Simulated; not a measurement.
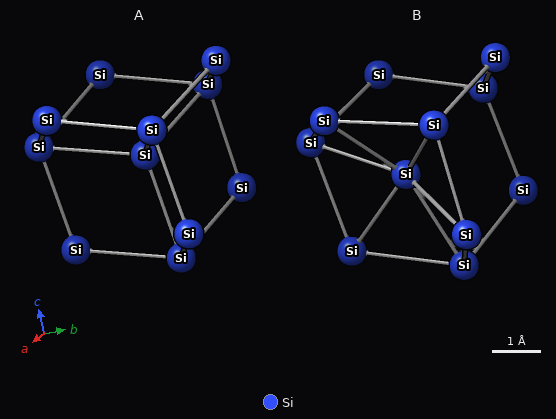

Two geometries of a defect cell of composition Si$_{129}$, drawn at one scale. One is the start of a relaxation, the other its converged end. The picture is a ball-and-stick view of the atoms within 4.2 Å of the atom that moves most (axes of the cell of the calculation (origin shifted)), seen slightly off an axis.

Theory: DFT, PBEsol, PAW, plane waves. Settings: plane-wave cutoff 420 eV; k-point mesh 1 × 1 × 1; mesh shifted by (0.25, 0.25, 0.25); no spin polarisation; atoms relaxed in a fixed cell; force threshold 0.03 eV/Å; at most 80 steps.

Q: Which geometry has the lower energy?

A: Structure B is the relaxed one. After 6 geometry steps the energy has fallen by 1.701 eV per cell of the calculation. Largest force component: 1.2 eV/Å at the start, 0.025 eV/Å at the end. A Si atom moves most: 0.64 Å along [3 −1 −1]. The cell doesn't change. Among the contacts that change: Si–Si 2.366 → 2.879 Å, Si–Si 2.717 → 3.206 Å, Si–Si 2.679 → 3.164 Å, Si–Si 2.776 → 3.165 Å. Among the angles between lasting bonds that change: Si–Si–Si 109.7° → 120.9°, Si–Si–Si 108.8° → 119.2°.

Timing: the PBEsol relaxation behind this (129 atoms in its input) needed 19 s (wall time) on one NVIDIA GB300 GPU, with 8 threads of Arm Neoverse V2. Command: `dft run in.yaml --threads 8 --pin off --max-ram 118750MiB --runs-dir r --events-out ev --progress --plain --backend cuda --devices 0,`. The host was shared, and the program was a development build.
